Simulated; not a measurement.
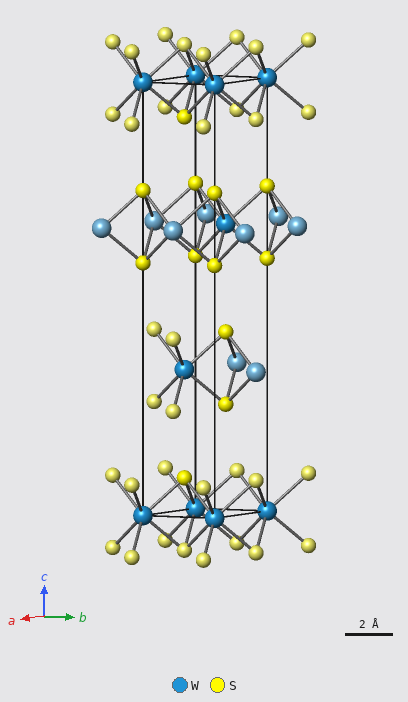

*The structure (ball-and-stick view of the cell 3 times as large as that of the calculation, set on its symmetry axes, seen at an oblique angle; neighbours outside the cell are drawn fainter).*

Near neighbours in the crystal (not all of them lie inside the picture): W has 6 S at 2.41 Å; S has 3 W at 2.41 Å.

**Band-structure calculation, with input and output: WS₂ (part 1 of 2)**

WS₂ (3 atoms in the cell), computed with DFT, r2SCAN0, plane waves, PAW, no spin polarisation.

The structure was built on a prototype by a generator. The geometry comes from this level: r2scan-rvv10. Figures and captions count atoms from 1; the log counts them from 0 in places.

**What the program printed**
```
Warning: output.stress: scf.convergence.dr2_threshold = 1e-7 eV (the SCF's general default) is looser than the 3e-10 eV advised for a printed stress (1e-10 eV for each atom of the cell: 3). What an SCF threshold leaves in a stress goes as its square root, and in the free energy as the threshold itself, and one threshold admits the most on a small cell: of the crystals measured, under no hybrid functional and no lock of the moments, on runs that ended without the residual-converged pass, on stresses that held no estimate of that error, the worst erred by over 100 MPa in a component at 1e-7 eV an atom and by under 5 at 1e-10. Set scf.convergence.dr2_threshold to 3e-10 eV or tighter. The threshold is an SCF's pass mark: one that does not reach it within its budget of iterations ends unconverged, or closes short of it on a stop that the run arms, and scf.convergence.dr2_threshold's page says what that costs each kind of run
Warning: output.stress: scf.exx.energy_threshold = 1e-6 eV is looser than the 3e-8 eV advised for a stress under a hybrid functional (1e-8 eV for each atom of the cell: 3). Every SCF of the exchange loop can meet its threshold on dr2 while the loop round them stops early: no threshold on dr2 bounds what that leaves in the stress. Set scf.exx.energy_threshold to 3e-8 eV or tighter. The threshold is the loop's pass mark: a loop that does not reach it within its budget of cycles ends unconverged, and scf.exx.energy_threshold's page has the law
basis.fft_grid_basis auto: the FFT boxes are laid along the combinations [[1, -1, 0], [0, 1, 0], [0, -1, 1]] of the cell's own vectors, 3.172, 6.501 and 3.172 Å long. The dense box has 24×48×24 points. Along the cell's own vectors, as sized, it would have 48×48×48, 4.00 times as many. Of the 6 symmetry operations that the crystal satisfies within crystal.symmetry.tolerance (time reversal apart; of a slab, those that keep its plane) the dense box along the cell's own vectors carries 6, and the one as laid loses 4 of those. basis.fft_grid_basis: typed keeps the cell's own vectors: state it where this run's energies or levels are differenced outside the engine with another run's, or held beside a run that keeps those vectors. Those combinations have planes normal to reciprocal vector 3, as the cell's own vectors have. Each planar average written beside output.write_density, output.write_potential has a row for each plane of the box: 24. The volumetric files lie along those combinations, not along the cell's own vectors: a cube or XSF file states them, and fields.json those of NumPy files.
scf.n_extra_bands = 4 over 13 filled bands (N_el = 26.0): the run solves 17 bands
Engine: dft, x86_64-unknown-linux-gnu
Pseudopotentials: kind: paw
Pseudopotential: W, paw, valence charge 14, recommended cutoff 500 eV (meta_gga), W.paw
Pseudopotential: S, paw, valence charge 6, recommended cutoff 500 eV (meta_gga), S.paw
Functional definition: r2SCAN0
  parameter a = 0.25
  parameter k0 = 0.174
  parameter k1 = 0.065
  parameter a1 = 4.9479
  exchange = (1 - a)*r2scan_x(k0 = k0, k1 = k1, a1 = a1) + a*exact_x
  correlation = r2scan_c
davidson cushion auto → on  (no smearing: the cushion is to keep the highest requested band from converging to the state above it; pin scf.eigensolver.cushion to override)
Crystal: 3 atoms, lattice volume = 54.343 Å³
Basis set: ecut = 500 eV, 1373 PW (Γ), FFT grids on a1−a2, a2, −a2+a3, exchange–correlation on 96×192×96 points (64 copies of the dense FFT grid, shifted against one another)
Bands: 17, of which v1, the nominal top of the filled ones, is band 13 counted from 1 (12 counted from 0)
Symmetry: 6 space group operations
Space group: R3m (ITA 160), of the structure as read, at distance tolerance 3.8e-5 Å
k-points: 32 of 216 (time reversal used)
Non-local potential: W, projectors of the file, l = 0: 3, l = 1: 2, l = 2: 2, l = 3: 1
Non-local potential: S, projectors of the file, l = 0: 2, l = 1: 2, l = 2: 2
PAW form: soft (Blöchl's): semilocal exchange-correlation on the pseudo side does not see the compensation charge
PAW frozen core: W, regenerated for the run's functional, and the local potential with it (the file was generated under x = pbe(κ = 0.804, μ = 0.2195149727645171), c = pbe(β = 0.06672455060314922))
PAW frozen core: S, regenerated for the run's functional, and the local potential with it (the file was generated under x = pbe(κ = 0.804, μ = 0.2195149727645171), c = pbe(β = 0.06672455060314922))
PAW one-centre angular grid: W, 590 points (default); XC on 160 Gauss nodes
PAW one-centre angular grid: S, 302 points (default); XC on 160 Gauss nodes
Initial density: superposition of atomic densities (neutral atoms: chi_scale 0, normalization atom), corrected by the library's trained network
Initial wavefunctions: pseudopotential atomic-orbital guess
Functional: x = r2scan, c = r2scan; τ floored in thin density (d = 2e-4 eV/Å³), warm-up for x = 0.75 r2scan + 0.25 exact, c = r2scan; τ floored in thin density (d = 2e-4 eV/Å³)
SCF iter   1: F=—  HF=-12211.557325 eV  |F-HF|=—  |Δ(HF+E_count)|=         —  Δρ=7.27e-3  dr2=1.24e-2  dr2_τ=6.79e-2  ethr=1.77e-3  ⟨swp⟩=5.6  Hψ=2385  notcnv=0
preconditioner: auto → none  [insulator: Δε(μ)=1.169 eV  Ē_g=9.310 eV  n_scr=16 (ndim 8)  ℏωp=21.4 eV  f_vac=0.021]
SCF iter   2: F=—  HF=-12211.629748 eV  |F-HF|=—  |Δ(HF+E_count)|=   7.24e-2  Δρ=4.28e-3  dr2=3.62e-3  dr2_τ=4.24e-4  ethr=4.77e-5  ⟨swp⟩=3.7  Hψ=1764  notcnv=0
SCF iter   3: F=—  HF=-12211.633078 eV  |F-HF|=—  |Δ(HF+E_count)|=   3.33e-3  Δρ=1.93e-3  dr2=2.89e-3  dr2_τ=9.38e-5  ethr=1.39e-5  ⟨swp⟩=3.0  Hψ=1477  notcnv=0
SCF iter   4: F=—  HF=-12211.634215 eV  |F-HF|=—  |Δ(HF+E_count)|=   1.14e-3  Δρ=1.64e-3  dr2=4.53e-3  dr2_τ=2.65e-4  ethr=1.11e-5  ⟨swp⟩=4.0  Hψ=1570  notcnv=0
SCF iter   5: F=—  HF=-12211.633566 eV  |F-HF|=—  |Δ(HF+E_count)|=   6.48e-4  Δρ=6.27e-4  dr2=7.35e-4  dr2_τ=4.31e-6  ethr=1.11e-5  ⟨swp⟩=2.2  Hψ=1221  notcnv=0
iter 6 solved again at ethr=2.27e-7 eV; its pass at ethr=2.83e-6 eV (dr2=5.91e-5 eV) is discarded
SCF iter   6: F=-12211.633412 eV  HF=-12211.633463 eV  |F-HF|=5.06e-5  |Δ(HF+E_count)|=   1.03e-4  Δρ=1.71e-4  dr2=5.70e-5  dr2_τ=7.66e-7  ethr=2.27e-7  ⟨swp⟩=2.3  Hψ=2564  notcnv=0
SCF 1 stopped early in 6 iterations: F = -12211.633412 eV  dr2 = 5.70e-5
  greatest PAW one-centre occupation: 0.998 electrons in one spin orbital (limit 2), on the W atom at site 0 (counted from 0), in its partial waves of l = 0
Initial density: handed on by an earlier stage of this run
Initial wavefunctions: those handed on with the density
Functional: x = 0.75 r2scan + 0.25 exact, c = r2scan; τ floored in thin density (d = 2e-4 eV/Å³)
Frozen-core exchange: fock
SCF iter   1: F=—  HF=-12207.036413 eV  |F-HF|=—  |Δ(HF+E_count)|=         —  Δρ=6.69e-3  dr2=4.31e-2  dr2_τ=5.82e-3  ethr=2.19e-6  ⟨swp⟩=6.5  Hψ=2775  notcnv=0
preconditioner: auto → none  [insulator: Δε(μ)=2.295 eV  Ē_g=11.381 eV  n_scr=16 (ndim 8)  ℏωp=21.4 eV  f_vac=0.018]
SCF iter   2: F=—  HF=-12207.032723 eV  |F-HF|=—  |Δ(HF+E_count)|=   3.69e-3  Δρ=4.71e-3  dr2=4.68e-2  dr2_τ=4.55e-3  ethr=2.19e-6  ⟨swp⟩=5.0  Hψ=2414  notcnv=0
SCF iter   3: F=—  HF=-12207.024343 eV  |F-HF|=—  |Δ(HF+E_count)|=   8.38e-3  Δρ=1.53e-3  dr2=2.40e-3  dr2_τ=9.95e-5  ethr=2.19e-6  ⟨swp⟩=4.7  Hψ=2093  notcnv=0
SCF iter   4: F=—  HF=-12207.030406 eV  |F-HF|=—  |Δ(HF+E_count)|=   6.06e-3  Δρ=1.12e-3  dr2=7.27e-4  dr2_τ=3.15e-5  ethr=2.19e-6  ⟨swp⟩=3.9  Hψ=1766  notcnv=0
SCF iter   5: F=—  HF=-12207.030217 eV  |F-HF|=—  |Δ(HF+E_count)|=   1.89e-4  Δρ=3.80e-4  dr2=6.95e-5  dr2_τ=2.88e-6  ethr=2.19e-6  ⟨swp⟩=3.0  Hψ=1430  notcnv=0
SCF iter   6: F=—  HF=-12207.030431 eV  |F-HF|=—  |Δ(HF+E_count)|=   2.14e-4  Δρ=2.02e-4  dr2=4.08e-5  dr2_τ=2.86e-6  ethr=1.44e-7  ⟨swp⟩=3.3  Hψ=1731  notcnv=0  defer=1
SCF iter   7: F=—  HF=-12207.030423 eV  |F-HF|=—  |Δ(HF+E_count)|=   7.43e-6  Δρ=4.36e-5  dr2=5.43e-6  dr2_τ=1.56e-7  ethr=1.44e-7  ⟨swp⟩=3.0  Hψ=1395  notcnv=0
SCF iter   8: F=-12207.030422 eV  HF=-12207.030422 eV  |F-HF|=1.15e-8  |Δ(HF+E_count)|=   1.01e-6  Δρ=1.16e-5  dr2=1.51e-6  dr2_τ=5.24e-9  ethr=1.53e-8  ⟨swp⟩=3.0  Hψ=1398  notcnv=0
SCF 2 stopped early in 8 iterations: F = -12207.030422 eV  dr2 = 1.51e-6
  Residual-converged pass: ⟨swp⟩=4.0  Hψ=1624  notcnv=0  max |occ|·‖R‖ = 6.4e-6 eV (tolerance 6.7e-6 eV)  dr2=1.51e-6  dr2_τ=4.37e-9  dr2_onsite=2.24e-9  max |Δocc| = 0.0e0
hybrid outer 1: dexx = +7.485e-3 eV, tail = 9.18e-6 eV
Frozen-core exchange: fock
SCF iter   1: F=—  HF=-12207.030484 eV  |F-HF|=—  |Δ(HF+E_count)|=         —  Δρ=4.05e-5  dr2=6.70e-7  dr2_τ=2.82e-7  ethr=1.77e-7  ⟨swp⟩=3.0  Hψ=1318  notcnv=0
preconditioner: auto → none  [insulator: Δε(μ)=2.347 eV  Ē_g=11.326 eV  n_scr=16 (ndim 8)  ℏωp=21.4 eV  f_vac=0.018]
SCF iter   2: F=—  HF=-12207.030483 eV  |F-HF|=—  |Δ(HF+E_count)|=   1.27e-7  Δρ=1.72e-5  dr2=1.47e-7  dr2_τ=6.80e-9  ethr=1.84e-9  ⟨swp⟩=3.1  Hψ=1519  notcnv=0
SCF iter   3: F=—  HF=-12207.030484 eV  |F-HF|=—  |Δ(HF+E_count)|=   4.04e-7  Δρ=8.06e-6  dr2=3.98e-8  dr2_τ=2.40e-9  ethr=2.11e-10  ⟨swp⟩=3.7  Hψ=1666  notcnv=0  defer=1
SCF iter   4: F=—  HF=-12207.030484 eV  |F-HF|=—  |Δ(HF+E_count)|=   8.22e-9  Δρ=9.75e-7  dr2=7.58e-9  dr2_τ=1.27e-10  ethr=1.07e-10  ⟨swp⟩=3.0  Hψ=1314  notcnv=0
Mixer restart at iter 4: flushing history
SCF iter   5: F=—  HF=-12207.030484 eV  |F-HF|=—  |Δ(HF+E_count)|=   2.93e-8  Δρ=2.42e-6  dr2=2.72e-9  dr2_τ=1.16e-10  ethr=1.05e-12 (applied; sched 1.00e-12)  ⟨swp⟩=4.8  Hψ=2124  notcnv=0
SCF iter   6: F=-12207.030484 eV  HF=-12207.030484 eV  |F-HF|=3.49e-10  |Δ(HF+E_count)|=   2.08e-9  Δρ=1.21e-6  dr2=6.78e-10  dr2_τ=1.57e-11  ethr=1.00e-12  ⟨swp⟩=4.7  Hψ=1859  notcnv=0
SCF 3 converged in 6 iterations: F = -12207.030484 eV  dr2 = 6.78e-10
  Residual-converged pass: ⟨swp⟩=2.1  Hψ=1081  notcnv=0  max |occ|·‖R‖ = 5.3e-7 eV (tolerance 5.4e-7 eV)  dr2=6.79e-10  dr2_τ=1.57e-11  dr2_onsite=1.73e-11  max |Δocc| = 0.0e0
```

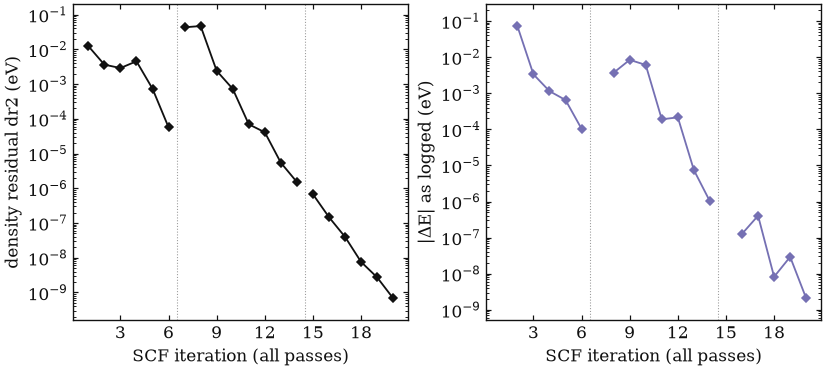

*Convergence of the self-consistent field: density residual dr2 and size of the energy change against the SCF iteration. The run starts with a semilocal functional; after that each stretch between dotted lines is one SCF of the hybrid functional between two exact rebuilds of the exchange operator by the outer loop. Early passes are stopped at a loose threshold.*

The passes take 6, 8 and 6 iterations.

```
hybrid outer 2: dexx = +6.886e-7 eV, tail = 5.07e-9 eV, Δε = 1.82e-3 eV (about 4.44e-5 eV left of the loop's levels), ΔF = 4.46e-3 eV/Å (tail 4.23e-4)
NSCF: frozen V_eff on 10 k-points
hybrid SCF converged: 2 outer / 14 inner (+6 warm-up), last move |dexx| = 6.89e-7 eV, tail = 5.07e-9 eV
Stability not checked: this state was not tested for a lower state beside it, because the functional holds exact exchange (a hybrid, or Hartree-Fock), whose exchange loop this test does not read (fock_operator; see scf.lower_state_search)
Free energy (F): -12207.030484 eV
Frozen-core exchange: fock
Harris-Foulkes:  -12207.030484 eV  (|F-HF|=3.49e-10)
Internal energy: -12207.030484 eV  (E = F + TS)
E sigma→0 (E₀):  -12207.030484 eV
Fermi energy:    10.661781 eV
--- Per-component energies (eV) ---
  E_band       = -263.679880
  E_kinetic    = 664.490436
  E_local      = -1804.171388  (includes V_loc(G=0)·N_el)
  E_nonlocal   = 58.032721
  E_hartree    = 717.032467
  E_xc         = -335.572144
  E_vxc        = -343.823901  (∫ρ·V_xc dr)
  E_exx        = -74.068583  (= α·E_x^exact, valence–valence)
  E_paw        = -9829.983220  (= ΣΔE_a)
  E_vpaw       = -138.991468  (= ΣTr[D̂ρ^β])
  E_aug_tail   = -0.000047  (compensation charges beyond the density's cutoff)
  E_vtau       = 14.856808  (kinetic-family band-sum trace: ∫τ·v_τ [+ j·A + Jᵃ·Aᵃ] dr)
  E_ewald      = -1599.132563
  E_core_change = -3.658163  (= ΣΔE_core)
  E_smearing   = -0.000000  (= −TS)
  E_closure    = 0.000000  (closes the sum)
  Σ components = -12207.030484   (vs F -12207.030484, Δ=1.82e-12)
--- Forces (eV/Å), atoms counted from 1 ---
  atom   1  W      0.00000000     0.00000000     0.00095754
  atom   2  S     -0.00000000     0.00000000    -0.41218537
  atom   3  S      0.00000000    -0.00000000     0.41122116
  max |Σ_I F_I| component: 6.67e-6 eV/Å
--- Stress (GPa, compression-positive) ---
       -2.420761       0.000000       0.000000
        0.000000      -2.420761      -0.000000
        0.000000      -0.000000      -2.094729
  P = ⅓ Tr σ = -2.3121 GPa (-23.121 kbar)
--- Band table (eV; the first three rows and the last of 32) ---
  k-point 0: bands = ["-69.3108", "-31.7401", "-31.5214", "-31.5214", "-7.1879", "-4.9868", "1.9060", "6.4771", "6.4771", "7.9698", "7.9698", "8.6522", "9.3448", "14.3619", "14.3619", "14.6292", "14.6292"]
  k-point 1: bands = ["-69.3047", "-31.7193", "-31.6362", "-31.5480", "-6.6758", "-4.8418", "2.5260", "5.3557", "6.5320", "6.9734", "7.2592", "8.7280", "9.2587", "13.5727", "14.2573", "14.5631", "15.1606"]
  k-point 2: bands = ["-69.2924", "-31.8599", "-31.6766", "-31.6007", "-5.4677", "-4.5075", "2.9858", "4.2837", "4.8361", "6.2309", "7.9061", "7.9570", "8.4276", "13.7602", "14.0793", "15.6406", "16.0659"]
  k-point 31: bands = ["-69.3108", "-31.7401", "-31.5214", "-31.5214", "-6.9746", "-5.4006", "2.9614", "6.2731", "6.4594", "6.4594", "8.0074", "8.0074", "10.6618", "14.4354", "14.4354", "14.4965", "14.4965"]
```

Run time: the r2SCAN0 single point behind this (3 atoms in its input) took 1.7 min on 4 threads of Intel Xeon 6975P-C (Granite Rapids), with a peak memory of 2.7 GiB. Launch command: `dft run input.yaml --threads 4 --pin off --max-ram 7372MiB --backend cpu --events-out ev --progress --plain --runs-dir out`. The host was shared with other jobs. The program was a development build.
